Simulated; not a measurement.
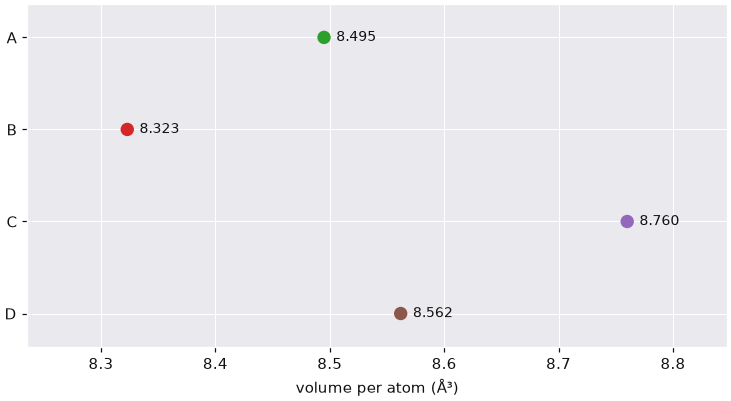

The plot gives the computed volume per atom by functional for Al₂O₃. The labels are replaced by letters. In alphabetical order the cases are: LDA; PBE; PBEsol; r2SCAN.

Calculation: relaxed lattice of one prototype by several density functionals, zero stress, symmetry kept, spin-unpolarised plane waves.

- prototype: corundum
- atoms in cell: 10
- periodic directions: 3

Question: Which letter stands for which functional?

Answer: A: r2SCAN (8.495 Å³); B: LDA (8.323 Å³); C: PBE (8.760 Å³); D: PBEsol (8.562 Å³).

Run times: 4 timed runs behind this (inputs of 10 atoms) took 10 to 20 s of wall time each, on 4 threads of Arm Neoverse V1. The hosts were shared, so the times are rough. The program was a development build.
